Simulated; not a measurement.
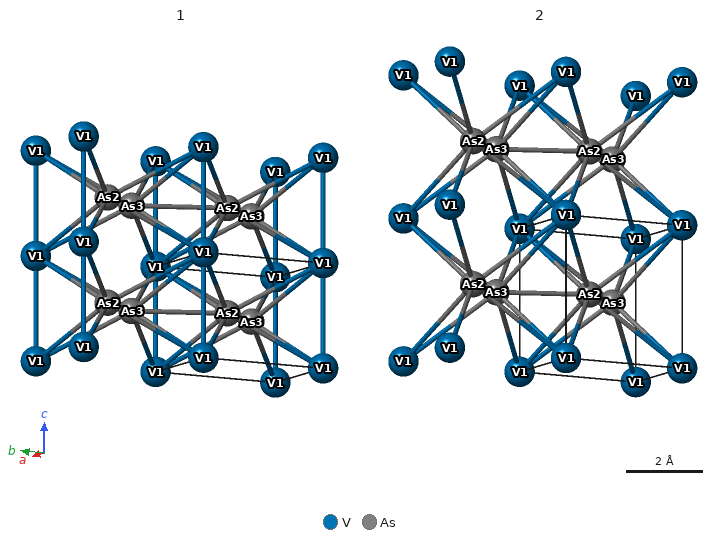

Two geometries of solid VAs$_{2}$ (a generated structure, set up in P6/mmm) (coarse preliminary run), drawn at one scale. One is the start of a relaxation, the other its converged end. A ball-and-stick model of the cell of the calculation, repeated 1 × 2 × 2 with one cell outlined, seen from a free direction.

All numbers below come from an electronic-structure code, DFT PBE, scalar-relativistic, plane waves, PAW. Settings: plane-wave cutoff 420 eV; k-point mesh 6 × 6 × 4; occupations gaussian; smearing width 0.1 eV; collinear spin; cell and atoms relaxed; force threshold 0.04 eV/Å; at most 70 steps.

Question: Which one is relaxed?

Answer: Structure 1 is the relaxed one. Over 8 accepted moves (10 points after the start) the energy falls by 0.796 eV per cell of the calculation. All forces vanish by symmetry, so only the cell relaxes. The pressure goes from −5.57 to 0.06 GPa. The line search rejected the trial step at point 6 of the run, counted from 0. The SCF was repeated once at an unchanged geometry on a basis and grid sized afresh for the cell, which shifted the energy by 1.3 meV per cell of the calculation at most. The atoms keep their places relative to the cell (all moves are under 0.005 Å). The drawn cell changes as follows: a = b 4.454 → 4.592 Å (+3.1 %), c 3.819 → 2.810 Å (−26.4 %); the volume changes by −21.8 %. Near-neighbour distances that change, for instance: V1–V1 3.819 → 2.810 Å, As2–As2 3.819 → 2.810 Å, V1–As2 3.203 → 3.000 Å, As2–As3 2.571 → 2.651 Å. The space group stays P6/mmm (No. 191).

Limits of the set-up: the k-point mesh is coarse for a cell with partly filled bands.

Cost: the PBE cell relaxation behind this (3 atoms in its input) needed 71 s (wall time) on one thread of Arm Neoverse V1, with a peak memory of 0.38 GiB. Launch command: `dft run input.yaml --threads 1 --pin off --max-ram 2560MiB --backend cpu --events-out ev --progress --plain --runs-dir out`. The host was shared with other jobs. The program was a development build.
